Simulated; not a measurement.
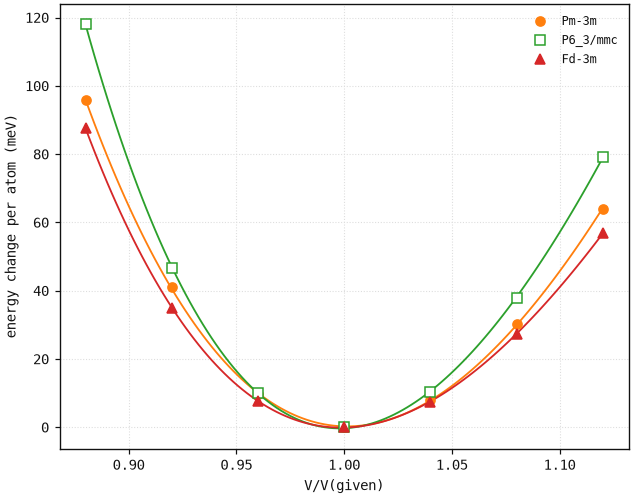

Method: plane-wave DFT, scalar-relativistic PAW made under PBE with cores redone for the functional, no dispersion; the given relaxed cell is scaled uniformly, energy at zero smearing counts from the unscaled cell, pressure at the given Fermi-Dirac smearing is positive in compression. Level: RPBE, spin-polarised.

wave cutoff 420 eV; smearing width 0.05 eV.

Energy change per atom against V/V(given), with one curve for each structure, for Co. Each energy curve has its own zero, so the curves don't rank the structures.

Settings that differ: Pm-3m: k mesh 15×15×15; P6_3/mmc: k mesh 16×16×5; Fd-3m: k mesh 12×12×12; V(given) differs: Pm-3m 13.24 Å³/atom, P6_3/mmc 11.22 Å³/atom, Fd-3m 16.97 Å³/atom.

The fitted equilibrium volumes, smallest first, are P6_3/mmc 11.20, Pm-3m 13.25, Fd-3m 16.94 Å³/atom. The fitted bulk moduli, smallest first, are Fd-3m 91, Pm-3m 130, P6_3/mmc 190 GPa.

Note: search for a lower magnetic state is off.

One of the inputs:
```
crystal:
  lattice:
    - [2.484491253, 0.0, 0.0]
    - [-1.2422456265, 2.1516325406, 0.0]
    - [0.0, 0.0, 8.0612358758]
  atoms:
    - { symbol: Co, position: [0.0, 0.0, 0.0], spin: 1.748 }
    - { symbol: Co, position: [0.0, 0.0, 0.5], spin: 1.748 }
    - { symbol: Co, position: [0.3333333333, 0.6666666667, 0.25], spin: 1.764 }
    - { symbol: Co, position: [0.6666666667, 0.3333333333, 0.75], spin: 1.764 }
hamiltonian:
  xc: rpbe
  pseudopotentials:
    kind: paw
    paw:
      Co: "pseudopotentials/Co.paw"
basis:
  ecutwfc: 420
  fft_grid_basis: typed
kpoints:
  mp_grid: { grid: [16, 16, 5], shift: [0, 0, 0] }
magnetization:
  spin_polarized: true
scf:
  occupations: { method: fermi_dirac, width: 0.05 }
  lower_state_search: "off"
output:
  stress: true
  write_density: true
  write_potential: true
  elf: true
  volumetric_format: npy
```

Run times: 21 timed runs behind this (RPBE equation of state) took 1.7 to 25 s of wall time each (median 2.4 s), on 2 threads (processor not recorded). The program was a development build.
